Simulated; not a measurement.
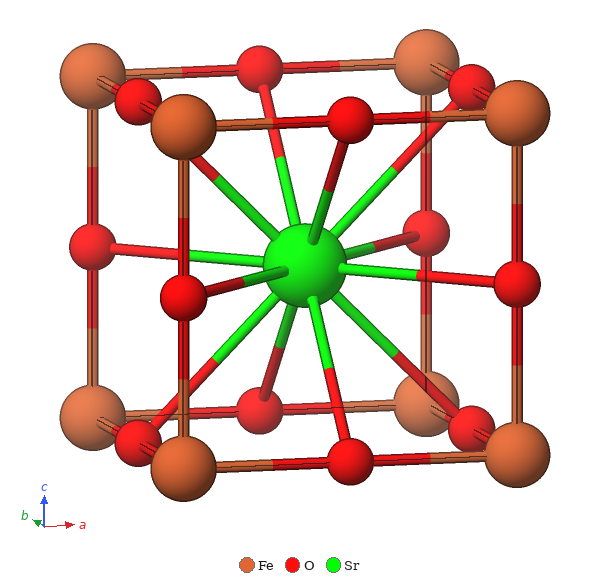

We look at a ball-and-stick model of the crystal slightly off an axis. The lines enclose the conventional unit cell; boundary atoms appear with their images.

SrFeO₃, space group Pm-3m (No. 221), a = 3.85 Å, b = 3.85 Å, c = 3.85 Å, α = 90.00°, β = 90.00°, γ = 90.00°.

All computed values are from DFT, PAW plane waves, PBEsol. Settings: plane-wave cutoff 420 eV, a 6×6×6 grid in reciprocal space, Fermi-Dirac smearing of 0.1 eV, collinear spins. The state is ferromagnetic, in a cell of 5 atoms.

Question: Metal or not?

Answer: A metal: bands cross the Fermi level.

Question: Under what pressure is the structure?

Answer: The computed pressure is -8.4 GPa (stretched: it would shrink).

The geometry is that of a generated cell, made by putting these elements into a known structure type (the compound may or may not exist in this form), without relaxation. It was the input of a calculation with the program.

At this level of theory the cell isn't at rest (stretched, at -8 GPa), so its distances can differ from those at equilibrium, the more so the softer the solid, and its magnetic state may change on relaxation.

Cost: the run behind this (5 atoms in its input) needed 36 s on one thread (processor not recorded). The program was a development build.
